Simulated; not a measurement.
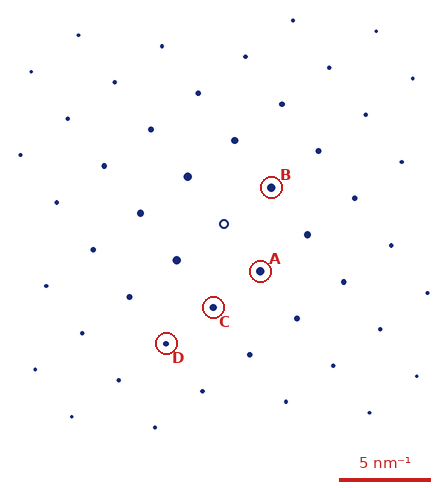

Simulated selected-area electron diffraction pattern (80 kV, kinematic approximation, thin crystal, B = 0.8 Å² for all atoms). The zone axis points towards the electron source and the pattern is seen from the source side.

The sample is LaP, space group Fm-3m (No. 225), a = 6.045 Å. Structure: the input geometry of an electronic-structure calculation (not necessarily at equilibrium).

Spot A is indexed -2 0 0 and spot B 0 -2 0.

Q: What are the indices of the remaining marked spots?

A: C = A − B = -2 2 0 (d = 2.137 Å). D = A − 2B = -2 4 0 (d = 1.352 Å).

Q: Which zone axis is this?

A: The cross product of A and B is parallel to [001]; every spot obeys hu + kv + lw = 0.

Time and hardware: the PBEsol single point behind this (2 atoms in its input) took 1.3 s on 4 threads (processor not recorded). The program was a development build.
